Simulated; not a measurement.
## Be: geometry relaxation

The run: geometry relaxation of Be (Fd-3m, 2 atoms in the cell). Method and program: DFT, LDA, all-electron LAPW, scalar-relativistic, no spin polarisation.

It belongs to a series of runs on one base structure; here: diamond relaxed under pressure, LAPW. Figures and captions count atoms from 1; the log counts them from 0 in places.

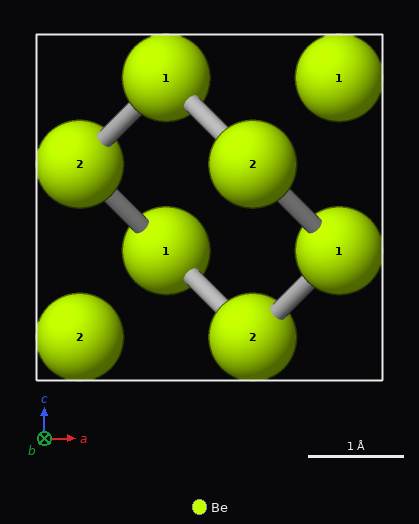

**Figure 1.** The input geometry (ball-and-stick view of the cell 4 times as large as that of the calculation, set on its symmetry axes, along the b axis; atoms are numbered from 1 in the order of the input). An atom can appear more than once, as a periodic image. Near neighbours in the periodic cell (some may lie outside the picture): Be has 4 Be at 1.58 Å.

Results in brief:

```csv
quantity,value
outcome,converged
space group (tolerance 0.01 Å),Fd-3m (227)
electrons in bands,8
free energy,−787.0273 eV
Fermi energy,10.607 eV
pressure,160.02 GPa
final volume,12.08 Å³
largest force (length of the vector) at the end,under 0.001 eV/Å
final cell,"a = 2.575 Å, b = 2.575 Å, c = 2.575 Å, α = 60.00°, β = 60.00°, γ = 60.00°"
hardware,"1 thread of Arm Neoverse V1, 24 GiB of memory available, shared host"
wall time,18 s
peak memory,0.33 GiB
```

The cell was relaxed to the target pressure of the input; what is minimised is then the enthalpy E + pV.

Input file:
```yaml
crystal:
  lattice:
    - [0.0, 1.8209640268, 1.8209640268]
    - [1.8209640268, 0.0, 1.8209640268]
    - [1.8209640268, 1.8209640268, 0.0]
  atoms:
    - { symbol: Be, position: [-0.125, -0.125, -0.125] }
    - { symbol: Be, position: [0.125, 0.125, 0.125] }
kpoints:
  mp_grid: { grid: [18, 18, 18] }
scf:
  occupations: { method: fermi_dirac, width: 0.05 }
hamiltonian:
  xc: lda
  pseudopotentials: { kind: all_electron, lapw: { basis_error: 0.0005 } }
output:
  forces: true
  stress: true
  eigenvalues: true
relax:
  f_tol: 0.005
  max_steps: 12
  cell: { p_target: 160.0, stress_tol: 0.08 }
```

Launched with:
```bash
dft run input.yaml --threads 1 --pin off --max-ram 3584MiB --backend cpu --events-out ev --progress --plain --runs-dir out
```

Output:
```
The last accepted step is kept in [file] (removed where the run ends without a failure and the disk answers)
LAPW: plane waves up to 10.738 Å⁻¹, error target 5.0e-4 eV per atom; small_component_spin mean_spin; Be in spheres of 0.765 Å, 4 of its electrons in bands, Dirac shells [] (how accurate: hamiltonian.pseudopotentials.lapw.basis_error, Limitations)
Engine: dft, aarch64-unknown-linux-gnu
Pseudopotentials: kind: all_electron
Pseudopotential: Be, LAPW, valence charge 4, lapw/all_electron/scalar/gaussian/Be, Koelling and Harmon's equation, gaussian nucleus
Functional definition: SPW92
  exchange = slater_x
  correlation = pw_c
Crystal: 2 atoms, lattice volume = 12.076 Å³
Basis set: ecut = 439.30539138124936 eV, 259 PW (Γ), exchange–correlation at level 2
Bands: 8, of which v1, the nominal top of the filled ones, is band 4 counted from 1 (3 counted from 0)
Symmetry: 48 space group operations
Space group: Fd-3m (ITA 227), of the structure as read, at distance tolerance 2.3e-5 Å
k-points: 195 of 5832
Non-local potential: Be, projectors of the file, none
Initial density: superposition of atomic densities (chi_scale 0.1, normalization cell)
Initial wavefunctions: plane waves of lowest kinetic energy (no species holds an atomic orbital)
Functional: x = slater, c = lda
iter 1 solved again at ethr=2.33e-3 eV; its pass at ethr=1.00e-1 eV (dr2=1.86e-1 eV) is discarded
SCF iter   1: F=—  HF=-787.092736 eV  |F-HF|=—  |Δ(HF+E_count)|=         —  Δρ=4.02e-2  dr2=1.87e-1  ethr=2.33e-3  ⟨swp⟩=2.0  Hψ=11181  notcnv=0
preconditioner: auto → none  [metal: Δε(μ)=0.063 eV  Ē_g=13.151 eV  σ=0.050 eV  W_gap=0.30  n_scr=0 (ndim 8)  ℏωp=21.4 eV  f_vac=0.000  D(μ)=0.81/eV (n_scr^D=14)]
SCF iter   2: F=—  HF=-787.037011 eV  |F-HF|=—  |Δ(HF+E_count)|=   5.57e-2  Δρ=1.71e-2  dr2=3.34e-2  ethr=2.33e-3  ⟨swp⟩=2.0  Hψ=4290  notcnv=0
iter 3 solved again at ethr=1.03e-7 eV; its pass at ethr=4.17e-4 eV (dr2=8.23e-6 eV) is discarded
SCF iter   3: F=—  HF=-787.025661 eV  |F-HF|=—  |Δ(HF+E_count)|=   1.13e-2  Δρ=4.19e-4  dr2=8.50e-6  ethr=1.03e-7  ⟨swp⟩=3.0  Hψ=7860  notcnv=0
SCF iter   4: F=-787.025657 eV  HF=-787.025657 eV  |F-HF|=1.39e-8  |Δ(HF+E_count)|=   3.67e-6  Δρ=3.89e-5  dr2=6.49e-8  ethr=1.03e-7  ⟨swp⟩=2.0  Hψ=3537  notcnv=0
SCF 1 converged in 4 iterations: F = -787.025657 eV  dr2 = 6.49e-8
relax step   1: F+E_penalty+E_count = -787.02565740 eV  Δ(F+E_penalty+E_count) = +0.000e0 eV  max|allowed force component| = 1.388e-17 eV/Å  Δτ_max = 0.0000 Å  P = +160.084 GPa  Ω = 12.076 Å³  (4 SCF iters, accepted)
Crystal: 2 atoms, lattice volume = 12.078 Å³
Basis set: ecut = 439.26624065224496 eV, 259 PW (Γ), exchange–correlation at level 2
Initial density: handed on by an earlier stage of this run
Initial wavefunctions: those handed on with the density
iter 1 solved again at ethr=7.17e-10 eV; its pass at ethr=1.00e-1 eV (dr2=5.74e-8 eV) is discarded
SCF iter   1: F=—  HF=-787.027270 eV  |F-HF|=—  |Δ(HF+E_count)|=         —  Δρ=3.72e-5  dr2=6.21e-8  ethr=7.17e-10  ⟨swp⟩=3.1  Hψ=7818  notcnv=0
preconditioner: auto → none  [metal: Δε(μ)=0.018 eV  Ē_g=13.201 eV  σ=0.050 eV  W_gap=0.09  n_scr=0 (ndim 8)  ℏωp=21.4 eV  f_vac=0.000  D(μ)=0.81/eV (n_scr^D=14)]
SCF iter   2: F=-787.027270 eV  HF=-787.027270 eV  |F-HF|=4.03e-9  |Δ(HF+E_count)|=   1.63e-8  Δρ=1.90e-5  dr2=1.64e-8  ethr=7.17e-10  ⟨swp⟩=2.0  Hψ=3537  notcnv=0
SCF 2 converged in 2 iterations: F = -787.027270 eV  dr2 = 1.64e-8
relax step   2: F+E_penalty+E_count = -787.02727029 eV  Δ(F+E_penalty+E_count) = -1.613e-3 eV  max|allowed force component| = 8.327e-17 eV/Å  Δτ_max = 0.0000 Å  P = +160.025 GPa  Ω = 12.078 Å³  (2 SCF iters, accepted)
iter 1 solved again at ethr=2.05e-10 eV; its pass at ethr=1.00e-1 eV (dr2=1.64e-8 eV) is discarded
SCF iter   1: F=—  HF=-787.027270 eV  |F-HF|=—  |Δ(HF+E_count)|=         —  Δρ=1.90e-5  dr2=1.64e-8  ethr=2.05e-10  ⟨swp⟩=2.0  Hψ=6630  notcnv=0
SCF iter   2: F=-787.027270 eV  HF=-787.027270 eV  |F-HF|=1.13e-9  |Δ(HF+E_count)|=   8.48e-9  Δρ=9.69e-6  dr2=4.31e-9  ethr=2.05e-10  ⟨swp⟩=2.0  Hψ=3537  notcnv=0
SCF 3 converged in 2 iterations: F = -787.027270 eV  dr2 = 4.31e-9
relax step   3: F+E_penalty+E_count = -787.02727029 eV  Δ(F+E_penalty+E_count) = +1.525e-9 eV  max|allowed force component| = 4.163e-17 eV/Å  Δτ_max = 0.0000 Å  P = +160.025 GPa  Ω = 12.078 Å³  stress off target by 2.49e-2 GPa  SCF on the basis re-selected at this cell (its energy is not comparable with the rows above)  (2 SCF iters)
```

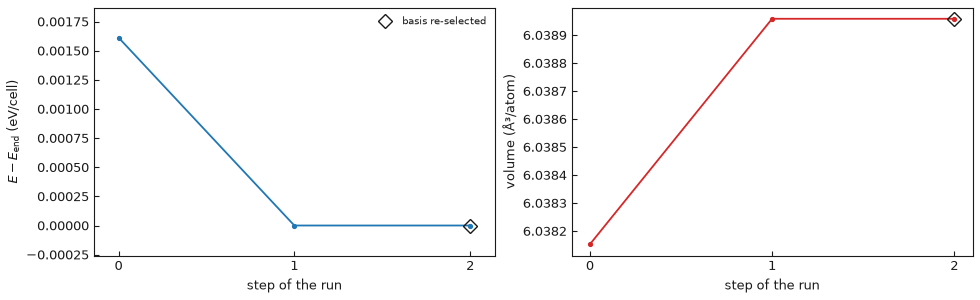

**Figure 2.** Progress of the relaxation, step by step (the first geometry is step 0 here and step 1 in the log). The atoms keep their places (all moves are under 0.005 Å). The cell stays as it was. The space group stays Fd-3m (No. 227). The energy falls by 1.6 meV per cell of the calculation in 1 geometry step. All forces vanish by symmetry, so only the cell relaxes. The pressure goes from 160.08 to 160.02 GPa. A last SCF at the same geometry on a re-selected plane-wave basis shifts the energy by next to nothing (0.0 meV per cell of the calculation).

```
basis re-selected at this cell: Δ(F+E_penalty+E_count) = +1.525e-9 eV, ΔP = -0.000 GPa vs the last step (what re-selecting the basis moved, after the strain that the cell walked since its last selection, with what the two solves' SCF thresholds leave and, on support functions, any second-order correction that the steps lacked; it is no measure of the basis error at this ecutwfc). This SCF's stress stands 2.49e-2 GPa from its target on what of the cell is left free (relax.cell.stress_tol is 8.00e-2 GPa) and its largest allowed force component is 4.16e-17 eV/Å (relax.f_tol is 5.00e-3 eV/Å): within both
SCF converged after 2 iterations
Free energy (F): -787.027270 eV
Harris-Foulkes:  -787.027270 eV  (|F-HF|=1.13e-9)
Internal energy: -787.020721 eV  (E = F + TS)
E sigma→0 (E₀):  -787.023996 eV
Entropy (-TS):   -0.006549 eV (-3.275 meV/atom)
Fermi energy:    10.606764 eV
--- Per-component energies (eV) ---
  E_band       = -326.705704
  E_kinetic    = 814.895580
  E_xc         = -153.691880
  E_electrostatic = -1448.224422  (all electrons and nuclei)
  E_smearing   = -0.006549  (= −TS)
  E_closure    = 0.000000  (closes the sum)
  E_atoms      = -786.371046  (free atoms, spherical and without spin; not in F)
  Σ components = -787.027270   (vs F -787.027270, Δ=0.00e0)
  Basis errors (estimates in eV, not in F): energy 2.6e-4 per atom: plane waves 2.5e-4 (1.6e-4 summed), levels above the bands 1.0e-107, relativity 9.3e-9, radial functions 5.5e-6, core shells 0.0e0; eigenvalues (radial functions only) 6.2e-7; not estimated: angular momenta, meshes, grids; target (lapw.basis_error) 5.0e-4; muffin-tin radii Be 0.765 Å
--- Forces (eV/Å), atoms counted from 1 ---
  atom   1  Be    -0.00000000     0.00000000     0.00000000
  atom   2  Be     0.00000000    -0.00000000    -0.00000000
  max |Σ_I F_I| component: 3.70e-17 eV/Å
--- Stress (GPa, compression-positive) ---
      160.024854       0.000000      -0.000000
        0.000000     160.024854       0.000000
       -0.000000       0.000000     160.024854
  P = ⅓ Tr σ = 160.0249 GPa (1600.249 kbar)
--- Band table (eV; the first three rows and the last of 195) ---
  k-point 0: bands = ["-87.9134", "-87.2920", "-1.0602", "19.0718", "19.0718", "19.0718", "22.6165", "22.6165"]
  k-point 1: bands = ["-87.9098", "-87.2955", "-0.9951", "18.1503", "18.7964", "18.7964", "22.9649", "22.9649"]
  k-point 2: bands = ["-87.8991", "-87.3057", "-0.8007", "16.4459", "18.1987", "18.1987", "23.7366", "23.7366"]
  k-point 194: bands = ["-87.5986", "-87.5986", "7.0712", "7.0712", "9.7570", "9.7570", "25.4712", "25.4712"]
--- Relaxed structure (2 steps of the walk, 2 accepted, 1 SCFs on fresh bases) ---
  F+E_penalty+E_count = -787.02727029 eV   max|allowed force component| = 4.163e-17 eV/Å   (the final SCF, on the basis selected at the relaxed cell)
  cell:  # Å, volume = 12.0779 Å³
    - [6.369215041119491e-36, 1.8210451740338311, 1.8210451740338311]
    - [1.8210451740338311, 3.8215290246716924e-35, 1.8210451740338311]
    - [1.8210451740338311, 1.8210451740338311, -5.732293537007537e-35]
  atoms:
    - { symbol: Be, position: [-0.125, -0.125, -0.125] }
    - { symbol: Be, position: [0.125, 0.125, 0.125] }
```

Trajectory as extended XYZ (Å, eV, eV/Å), 3 frames, from step=1 to step=3:
```
2
Lattice="0.0000 1.8210 1.8210 1.8210 0.0000 1.8210 1.8210 1.8210 0.0000" Properties=species:S:1:pos:R:3:forces:R:3 step=1 energy=-787.02566 pressure_GPa=160.08
Be   -0.4552   -0.4552   -0.4552    0.0000   0.0000   0.0000
Be    0.4552    0.4552    0.4552    0.0000   0.0000   0.0000
2
Lattice="0.0000 1.8210 1.8210 1.8210 0.0000 1.8210 1.8210 1.8210 0.0000" Properties=species:S:1:pos:R:3:forces:R:3 step=2 energy=-787.02727 pressure_GPa=160.02
Be   -0.4553   -0.4553   -0.4553    0.0000   0.0000   0.0000
Be    0.4553    0.4553    0.4553    0.0000   0.0000   0.0000
2
Lattice="0.0000 1.8210 1.8210 1.8210 0.0000 1.8210 1.8210 1.8210 0.0000" Properties=species:S:1:pos:R:3:forces:R:3 step=3 energy=-787.02727 pressure_GPa=160.02
Be   -0.4553   -0.4553   -0.4553    0.0000   0.0000   0.0000
Be    0.4553    0.4553    0.4553    0.0000   0.0000   0.0000
```
